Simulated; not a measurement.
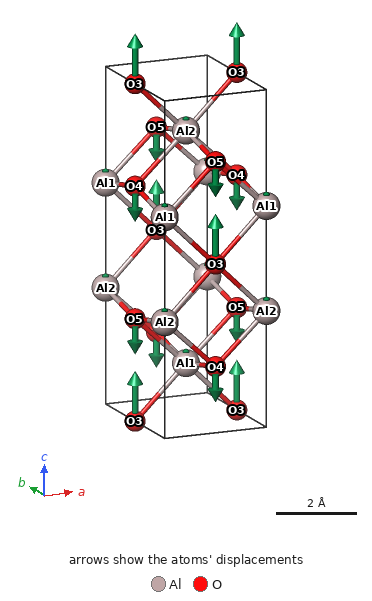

One vibrational mode of a crystal of Al₂O₃ (a generated structure) at the zone centre. The green arrows give the relative displacements of the atoms. Style: ball-and-stick. Shown: the conventional cell (2 times the calculation's cell), slightly off an axis. Lengths and directions refer to the drawn axes.

Theory: DFT PBE, scalar-relativistic, plane waves, PAW.

Input file:
```yaml
crystal:
  lattice:
    - [-1.399519441, 1.8683538037, 4.4020725486]
    - [1.399519441, -1.8683538037, 4.4020725486]
    - [1.399519441, 1.8683538037, -4.4020725486]
  atoms:
    - { symbol: Al, position: [0.655472965, 0.655472965, 0.0] }
    - { symbol: Al, position: [0.344527035, 0.344527035, 0.0] }
    - { symbol: O, position: [0.5, 0.0, 0.5] }
    - { symbol: O, position: [0.1963830827, 0.6963830827, 0.5] }
    - { symbol: O, position: [0.8036169173, 0.3036169173, 0.5] }
basis:
  ecutwfc: 420
kpoints:
  mp_grid: { grid: [10, 10, 10] }
hamiltonian:
  xc: pbe
scf:
  occupations: { method: fixed }
output:
  eigenvalues: true
phonons:
  method: dfpt
  dielectric: true
  rigid_motions: translations
  eigenvectors: true
```

Launched with:
```bash
dft run input.yaml --threads 1 --pin off --max-ram 3072MiB --backend cpu --events-out ev --progress --plain --runs-dir out
```

Frequencies are those without the non-analytic (LO–TO) term.

Question: What mode is this, and where does it lie in the spectrum?

Answer: This is the B₁u mode at 639 cm⁻¹, optical level 11 of 12, counted from below, infrared-active by symmetry. The O (2d) and Al sublattices move against the O (4j) sublattice, along c; the kinetic energy is shared as O 98 %, Al 2 %. Its infrared intensity is 0.035 (D/Å)²/amu.

The PBE phonon run behind this took 9.4 min of wall time on one thread of Arm Neoverse V2, with a peak memory of 1.6 GiB. The host was shared, so the time is rough. The program was a development build.
